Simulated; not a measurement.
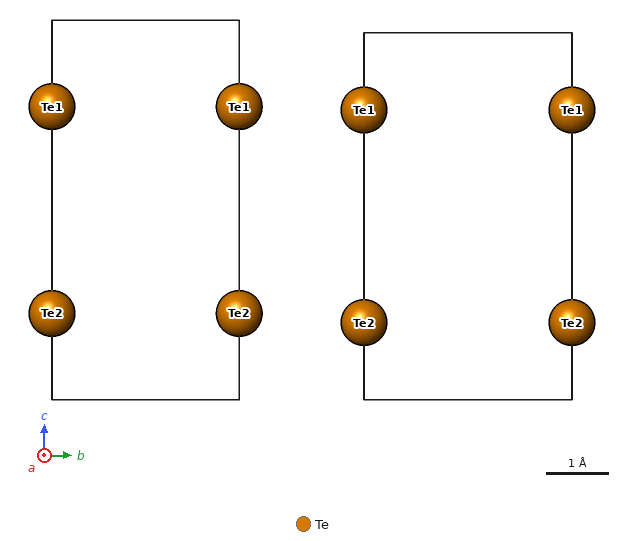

Two geometries of crystalline Te (a generated structure, set up in P6/mmm) (coarse preliminary run), drawn at one scale. One is the start of a relaxation, the other its converged end. The picture is a ball-and-stick view of the cell of the calculation, seen along the a axis.

Method: DFT PBE, scalar-relativistic, plane waves, PAW. Settings: plane-wave cutoff 420 eV; k-point mesh 6 × 6 × 4; occupations gaussian; smearing width 0.1 eV; no spin polarisation; cell and atoms relaxed; force threshold 0.04 eV/Å; at most 70 steps.

**Which one is relaxed?**

The left one is the relaxed one. The largest moves relative to the cell, 0.10 Å, are those of Te1 and Te2. Te1 goes along −c. The volume changes by −16.2 %, with a = b 3.878 → 3.491 Å (−10.0 %), c 5.922 → 6.123 Å (+3.4 %). Some distances before and after: Te1–Te1 3.878 → 3.491 Å, Te1–Te2 2.489 → 2.783 Å. The space group stays P6/mmm (No. 191). The energy falls by 106 meV per atom in 7 accepted moves (9 points after the start). Largest force component: 1.2 eV/Å at the start, 0.00037 eV/Å at the end. Pressure: 2.49 GPa at the start and 0.01 GPa at the end. The line search rejected the trial step at point 6 of the run, counted from 0. At 1 point the geometry stayed and the basis and grid were re-selected for the new cell (energy shift of 0.5 meV per atom at most each time). The run took 20 s on 1 thread of AMD EPYC 7R43 64-Core Processor (Zen 3) (shared host), peak memory 0.47 GiB.
